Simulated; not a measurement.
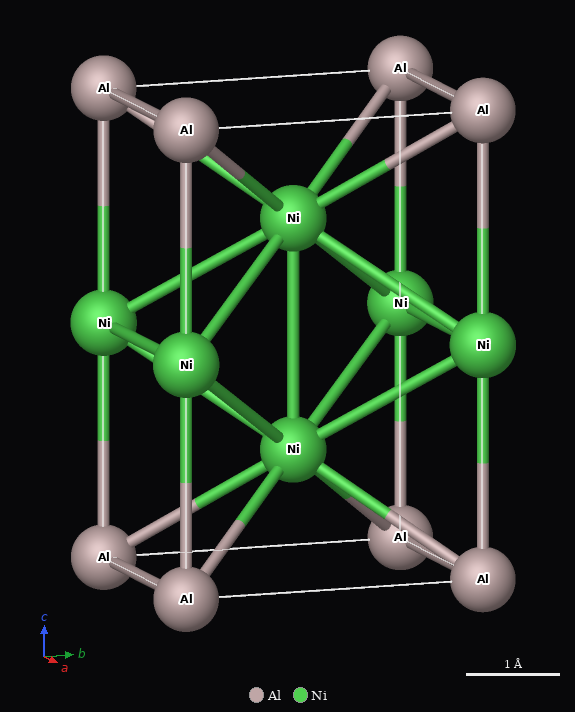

Crystal structure, ball-and-stick style, seen slightly off an axis. The parallelepiped is the conventional unit cell. Cell: a = 2.62 Å, b = 3.40 Å, c = 5.14 Å, α = 90.00°, β = 90.00°, γ = 90.00°.

Provenance: a structure type filled with these elements by a generator (whether the compound takes this form wasn't checked). Earlier steps of the study, as a rule a relaxation of our own, may have changed the cell and positions, so they can lie some per cent off the listed ones. It was the input of a calculation with the program.

**Describe the crystal.**

The formula is AlNi3. It belongs to space group Pmmm (No. 47) and has a primitive orthorhombic lattice. In the cell are 1 Al, 3 Ni, which makes 1 formula unit. Al is coordinated by ten Ni and two Al in a cuboctahedral arrangement (about 2.5 to 2.6 Å to Ni, 2.6 Å to Al). Ni takes two kinds of site: 2t with eight Ni and four Al in a cuboctahedral arrangement (about 2.5 to 2.6 Å to Ni, 2.5 Å to Al); 1c with ten Ni and two Al in a cuboctahedral arrangement (about 2.5 to 2.6 Å to Ni, 2.6 Å to Al). The bonds build a three-dimensional framework.

Setup: DFT PBE, scalar-relativistic, plane waves, PAW; a kinetic-energy cutoff of 420 eV, k-point mesh 18×14×10, Gaussian smearing of 0.1 eV, no spin polarisation (a spin-restricted run, not always the ground state).

**What does the calculation say: metal or gapped?**

No gap: in this calculation bands cross the Fermi level.

**How are the electrons shared out in a Bader analysis?**

Al +1.72 e; Ni -0.73 to -0.26 e.

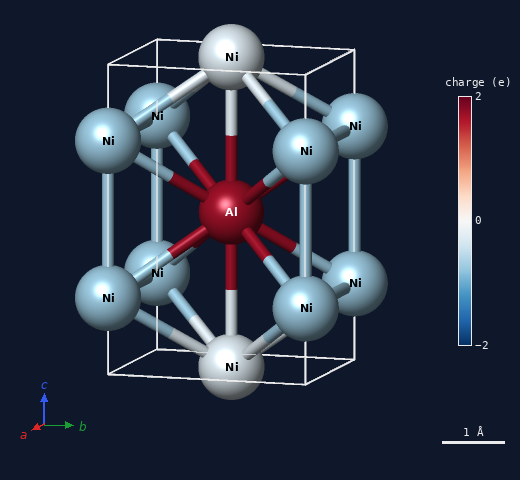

The atoms coloured by those charges. The run's cell of 4 atoms is drawn, so axes and origin can differ from the first picture.

**Has the structure come to rest?**

Yes. All forces vanish to within 0.01 eV/Å. The pressure is 0.0 GPa, close to zero.

The PBE single point behind this (4 atoms in its input) took 82 s of wall time on 4 threads of AMD EPYC (Zen 3), with a peak memory of 1.1 GiB. Command: `dft run input.yaml --threads 4 --pin off --max-ram 8192MiB --backend cpu --events-out ev --progress --plain --runs-dir out`. The host was shared with other jobs. The program was a development build.
